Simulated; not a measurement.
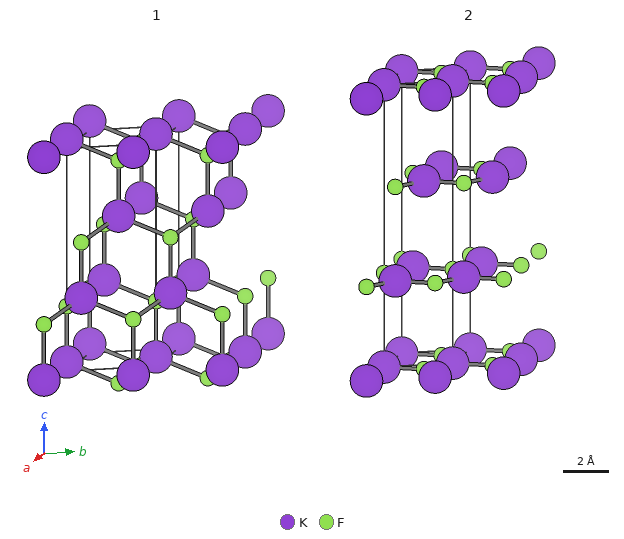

Two geometries of solid KF (built on the BN-160 type type), drawn at one scale. One is the start of a relaxation, the other its converged end. A ball-and-stick model of the conventional cell (3 times the calculation's cell), repeated 2 × 2 × 1 with one cell outlined, seen slightly off an axis. Lengths and directions refer to the drawn axes.

Method: DFT, PBEsol, plane waves, PAW. Settings: plane-wave cutoff 420 eV; k-point mesh 8 × 8 × 8; occupations fermi dirac; smearing width 0.03 eV; no spin polarisation; cell and atoms relaxed; force threshold 0.01 eV/Å; at most 120 steps.

> Which of the two is the end point?

Structure 1 is the relaxed one. Over 21 accepted moves (27 points after the start) the energy falls by 2867 meV per atom. The largest force component goes from 0.057 to 0.0021 eV/Å. The pressure goes from 73.45 to −0.01 GPa. The line search rejected the trial step at point 11 of the run, counted from 0. The SCF was repeated 5 times at an unchanged geometry on a basis and grid sized afresh for the cell, which shifted the energy by 56.6 meV per atom at most. The largest moves relative to the cell, 0.42 Å, are those of K and F atoms. Largest moves by element: F 0.42 Å, K 0.42 Å. The drawn cell changes as follows: a = b 3.176 → 4.132 Å (+30.1 %), c 12.844 → 10.140 Å (−21.1 %); the volume changes by +33.6 %. Among the contacts that change: F–K 4.278 → 2.531 Å, K–K 3.176 → 4.132 Å, F–K 1.834 → 2.532 Å. New near contacts form: F–K (4.28 → 2.53 Å). Bond angles that change, for instance: F–K–F 120.0° → 109.4°, K–F–K 120.0° → 109.4°. The space group (tolerance 0.01 Å) goes from R3m (No. 160) to F-43m (No. 216). The run took 39 s on 2 threads of AMD EPYC 7R13 Processor (Zen 3), with other jobs on the host, peak memory 0.38 GiB.
